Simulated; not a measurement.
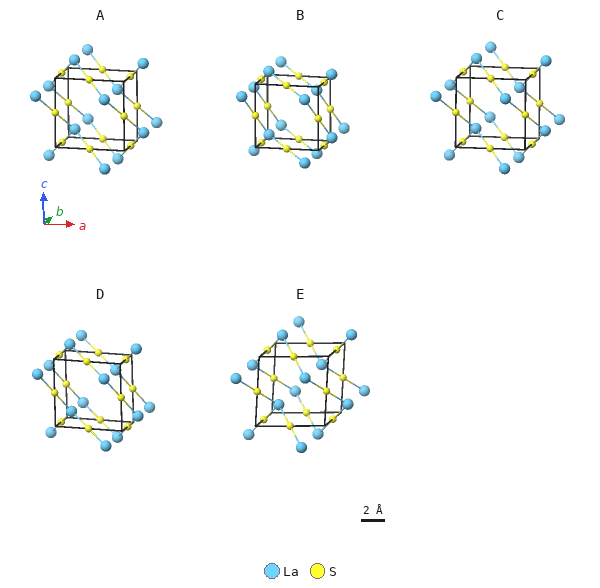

5 geometries from one relaxation of crystalline La$_{2}$S$_{3}$ (a generated structure, set up in R-3m) (coarse preliminary run), in shuffled order. A ball-and-stick model of the cell of the calculation, seen slightly off an axis.

These are results of DFT PBE, scalar-relativistic, plane waves, PAW, not measurements. Set-up: plane-wave cutoff 420 eV; k-point mesh 3 × 3 × 3; occupations gaussian; smearing width 0.1 eV; no spin polarisation; cell and atoms relaxed; force threshold 0.04 eV/Å; at most 70 steps.

### Order the frames from highest to lowest energy.

B, D, A, C, E. They are steps 0, 2, 4, 5, 10, at +1181 meV per atom, +160 meV per atom, +26.7 meV per atom, +15.6 meV per atom relative to the last. The energy falls by 1181 meV per atom in 9 accepted moves (10 points after the start). Largest force component: 2.1 eV/Å at the start, 0.0098 eV/Å at the end. The pressure goes from 25.92 to 0.16 GPa. The SCF was repeated once at an unchanged geometry on a basis and grid sized afresh for the cell, which shifted the energy by 4.7 meV per atom at most. The largest moves relative to the cell, 0.90 Å, are those of La atoms. S stays in place. Cell: a = b = c 5.616 → 6.129 Å (+9.1 %), α 90.9° → 85.4°, β 90.9° → 85.4°, γ 90.9° → 85.4°. Volume +28.9 %. Near-neighbour distances that change, for instance: La–La 3.468 → 5.940 Å, La–S 2.315 → 2.626 Å. Among the angles between lasting bonds that change: S–La–S 119.6° → 104.7°. The space group stays R-3m (No. 166).

The PBE cell relaxation behind this (5 atoms in its input) took 29 s on one thread of Arm Neoverse V2, with a peak memory of 0.43 GiB. Command: `dft run input.yaml --threads 1 --pin off --max-ram 2048MiB --backend cpu --events-out ev --progress --plain --runs-dir out`. The host was shared, and the program was a development build.
